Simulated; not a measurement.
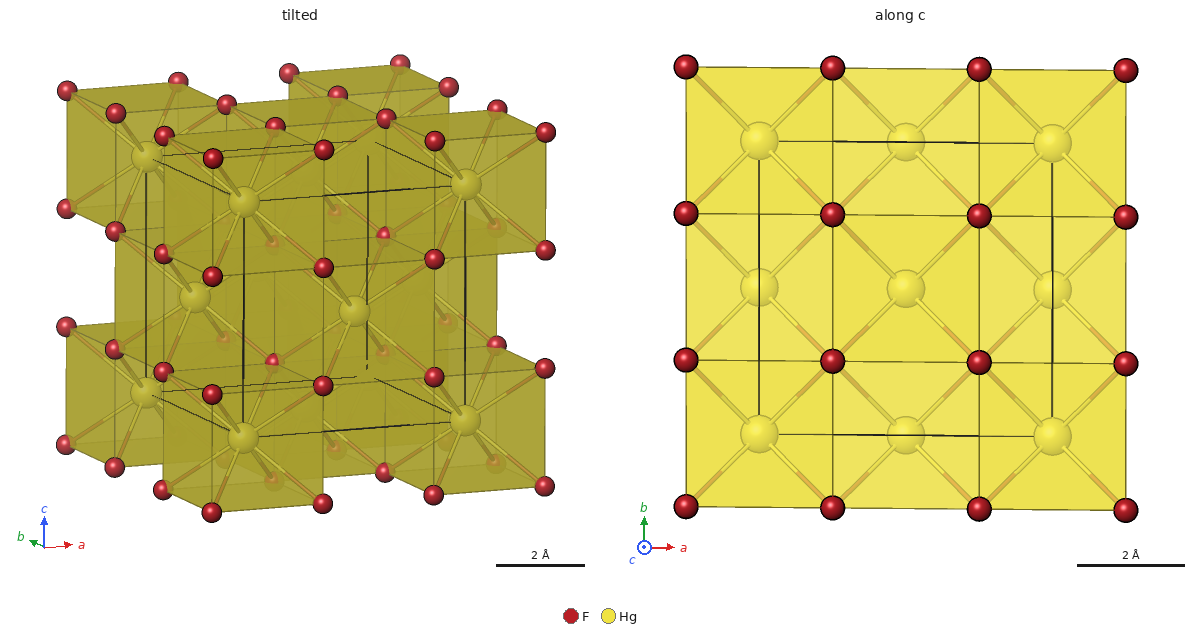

Polyhedral drawing of the structure, looking slightly off an axis and along the c axis. The edges of the drawn cell (a repeat of the simulation cell) are marked. Some neighbours outside the box are added.

HgF2, a = 5.524 Å, b = 5.524 Å, c = 5.524 Å, α = 90.48°, β = 90.48°, γ = 90.48°. Strictly the space group is R-3m (No. 166, within 0.01 Å). It is a distorted form of a face-centred cubic structure, space group Fm-3m (No. 225) within 0.25 Å: fluorite (CaF₂ type). It derives from a structure type filled with these elements by a generator (whether the compound takes this form wasn't checked). The cell was then strained or its atoms displaced on purpose. It was the input of a calculation with the program.

This one geometry was computed with an electronic-structure code (DFT, plane waves, PAW) at three levels of theory: HSE06, r2SCAN and PBE. It was relaxed with r2SCAN and then strained.

Which level gives the highest pressure at this volume, and what does that say about its equilibrium volume?

Highest: PBE (6.6 GPa), which points to the largest equilibrium volume. Lowest, with the smallest volume: r2SCAN (1.4 GPa). Levels within 0.5 GPa of each other can't be told apart.

How does the band gap change with the level of theory?

PBE: a gap of 0.91 eV, direct; r2SCAN: a gap of 1.46 eV, direct; HSE06: a gap of 2.86 eV, direct.

Collect the results in a table.

| level | cutoff (eV) | k-mesh of the run's cell | gap (eV) | pressure (GPa) |
| --- | --- | --- | --- | --- |
| HSE06 | 420 | 6×6×6 | 2.86 | 2.4 |
| r2SCAN | 500 | 8×8×8 | 1.46 | 1.4 |
| PBE | 420 | 8×8×8 | 0.91 | 6.6 |

Gaps are taken on the k-mesh, the band path or extra points of each run.

Wall time of the runs with 3 atoms in the input: PBE single point, 1.1 s; r2SCAN single point, 2.4 s; HSE06 single point, 33 s. They ran on 4 threads (processor not recorded). The times give a sense of scale, and aren't a controlled comparison. The program was a development build.
